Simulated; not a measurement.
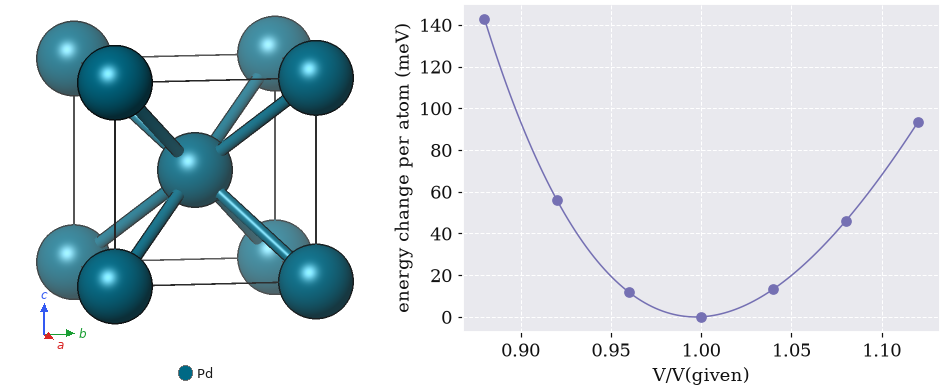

The picture above shows the energy change per atom against V/V(given) for Pd, space group Im-3m (No. 229). The conventional cell is drawn beside the plot.

Structure:
```xyz
1
Lattice="-1.5701 1.5701 1.5701 1.5701 -1.5701 1.5701 1.5701 1.5701 -1.5701" Properties=species:S:1:pos:R:3 pbc="T T T"
Pd    0.0000    0.0000    0.0000
```

How it was computed, with an electronic-structure code: plane-wave DFT, scalar-relativistic PAW made under PBE with cores redone for the functional, no dispersion; the given relaxed cell is scaled uniformly, energy at zero smearing counts from the unscaled cell, pressure at the given Fermi-Dirac smearing is positive in compression. Level: PBE, no spin polarisation.

- wave cutoff: 420 eV
- smearing width: 0.1 eV
- k mesh: 23×23×23

V(given) is 15.48 Å³/atom.

From this curve and the settings, what does the calculation give for the pressure at the same points?

The pressure falls from 29.21 GPa at V/V(given) 0.88 to −13.47 GPa at 1.12, and changes sign near 1.00.

| V/V(given) | pressure (GPa) |
| --- | --- |
| 0.88 | 29.21 |
| 0.92 | 16.83 |
| 0.96 | 7.27 |
| 1.00 | −0.12 |
| 1.04 | −5.81 |
| 1.08 | −10.16 |
| 1.12 | −13.47 |

Timing: 7 timed runs behind this (PBE equation of state) took 4.3 to 6.8 s of wall time each (median 5.5 s), on one thread (processor not recorded). The program was a development build.
